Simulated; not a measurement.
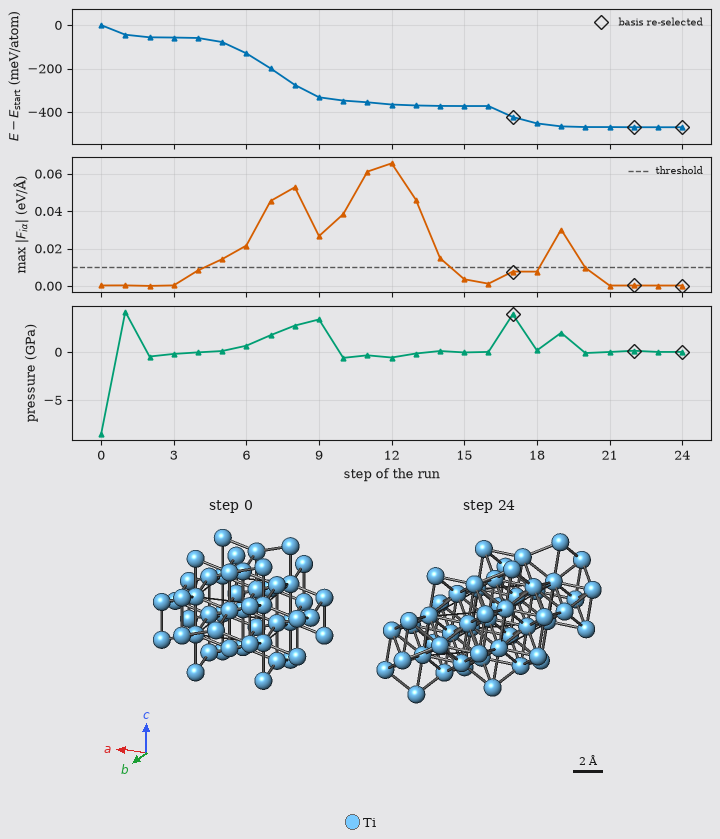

First and last geometry of a relaxation of a crystal of Ti (a generated structure, set up in I4_1/amd), with the history of the run. Style: ball-and-stick. Shown: the conventional cell (2 times the calculation's cell), from a free direction. Lengths and directions refer to the drawn axes.

Phase: beta-Sn type.

Theory: DFT, PBEsol, plane waves (420 eV) with PAW, scalar-relativistic. Set-up: plane-wave cutoff 420 eV; k-point mesh 13 × 13 × 9; occupations fermi dirac; smearing width 0.1 eV; no spin polarisation; cell and atoms relaxed; force threshold 0.01 eV/Å; at most 60 steps.

> Did the run converge, and what did it change?

It converged. The energy falls by 470 meV per atom in 21 accepted moves (24 points after the start). The largest force component goes from 0.00024 to 0.00021 eV/Å. Pressure: −8.56 GPa at the start and 0.00 GPa at the end. At 3 points the geometry stayed and the basis and grid were re-selected for the new cell (energy shift of 50.4 meV per atom at most each time). The largest moves relative to the cell, 0.21 Å, are those of Ti atoms. The volume changes by −9.7 %, with a = b 5.140 → 5.433 Å (+5.7 %), c 2.807 → 2.901 Å (+3.4 %), α 90.0° → 105.5°, β 90.0° → 105.5°, γ 90.0° → 55.1°. Some distances before and after: Ti–Ti 3.896 → 2.902 Å, Ti–Ti 3.322 → 2.844 Å, Ti–Ti 2.664 → 2.843 Å, Ti–Ti 2.807 → 2.901 Å. New near contacts form: Ti–Ti (3.90 → 2.90 Å). Among the angles between lasting bonds that change: Ti–Ti–Ti 94.0° → 145.7°, Ti–Ti–Ti 94.0° → 61.4°, Ti–Ti–Ti 74.7° → 59.3°. The space group (tolerance 0.01 Å) goes from I4_1/amd (No. 141) to P6_3/mmc (No. 194). The program noted that a PAW file was made for another functional than the run's. Cost: 2.4 min on 2 threads of Arm Neoverse V2, with other jobs on the host, peak memory 0.51 GiB.
